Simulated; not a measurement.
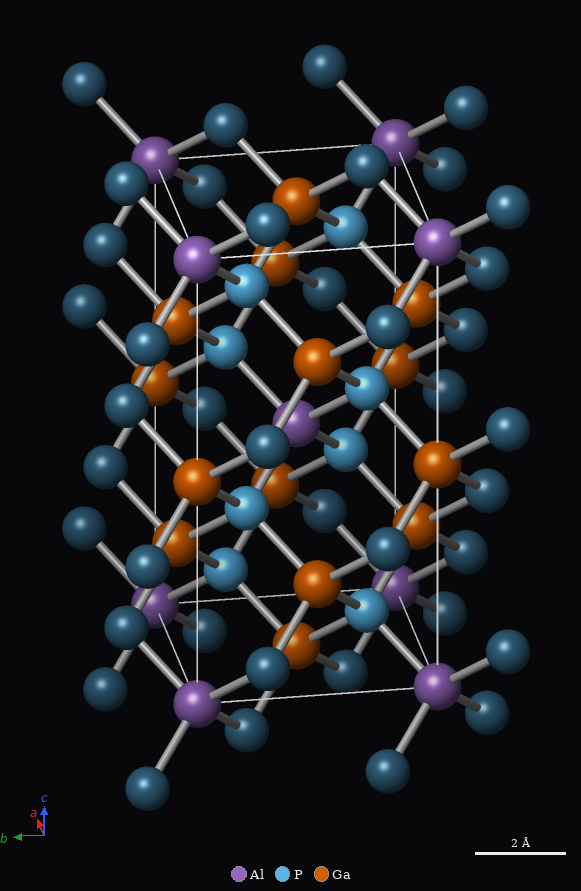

The image is a ball-and-stick drawing of a crystal, viewed from a general direction. The conventional unit cell is drawn as a box. Every bond is drawn to its end, so some atoms lie outside the box, in fainter colours.

AlGa3P4, space group I-42m (No. 121), a = 5.46 Å, b = 5.46 Å, c = 10.92 Å, α = 90.00°, β = 90.00°, γ = 90.00°.

Computational set-up: difference of finished runs, DFT, PBE, plane waves, PAW, plane-wave cutoff 420 eV.

**What is the electronic character?**

A semiconductor at this level, with a gap of 1.62 eV.

Its origin is a structure type filled with these elements by a generator (whether the compound takes this form wasn't checked). Earlier steps of the study may have refined or changed the cell and positions. The program was used for an electronic-structure calculation on it.
